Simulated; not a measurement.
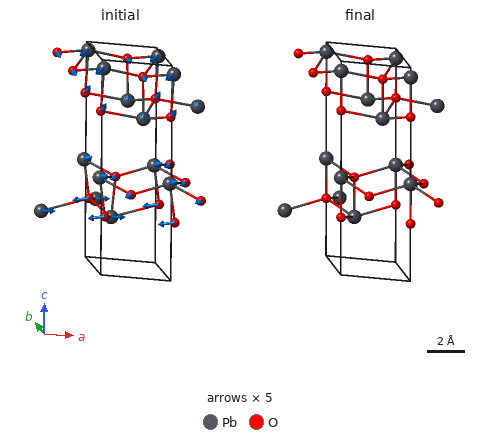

The structure of solid PbO (built on the 4H polytype type) before (left) and after (right) a relaxation, at one scale. The blue arrows give the displacements (the part carried along by the change of the cell is left out), 5 times their true length.

Style: ball-and-stick. Shown: the cell of the calculation, slightly off an axis.

Case: shaken.

Theory: DFT, PBEsol, plane waves, PAW. Set-up: plane-wave cutoff 420 eV; k-point mesh 6 × 6 × 2; occupations fermi dirac; smearing width 0.05 eV; no spin polarisation; cell and atoms relaxed; force threshold 0.01 eV/Å; at most 120 steps.

Q: What changed between the two?

A: Over 5 accepted moves (7 points after the start) the energy falls by 0.579 eV per cell of the calculation. Largest force component: 1.3 eV/Å at the start, 0.00079 eV/Å at the end. Pressure: −0.56 GPa at the start and −0.01 GPa at the end. The SCF was repeated twice at an unchanged geometry on a basis and grid sized afresh for the cell, which shifted the energy by 3.3 meV per cell of the calculation at most. The largest move relative to the cell is that of an O atom, 0.20 Å roughly along −a. Largest moves by element: O 0.20 Å, Pb 0.16 Å. The drawn cell changes as follows: a 4.063 → 4.022 Å (−1.0 %), b 4.030 → 4.007 Å (−0.6 %), c 12.277 → 12.148 Å (−1.1 %), α 91.7° → 90.1°, β 89.0° → 89.9°, γ 121.6° → 120.5°; the volume changes by −1.5 %. Near-neighbour distances that change, for instance: O–Pb 2.723 → 2.382 Å, O–Pb 2.651 → 2.389 Å, O–Pb 2.165 → 2.388 Å, O–Pb 2.444 → 2.257 Å. Among the angles between lasting bonds that change: Pb–O–Pb 125.9° → 114.4°, O–Pb–O 125.9° → 114.4°, Pb–O–Pb 111.7° → 104.1°. The space group stays P1 (No. 1).

Timing: the PBEsol relaxation behind this (8 atoms in its input) needed 41 s (wall time) on 4 threads of AMD EPYC 7B13 (Zen 3), with a peak memory of 0.68 GiB. Launch command: `dft run input.yaml --threads 4 --pin off --max-ram 4608MiB --backend cpu --events-out ev --progress --plain --runs-dir out`. The host was shared with other jobs. The program was a development build.
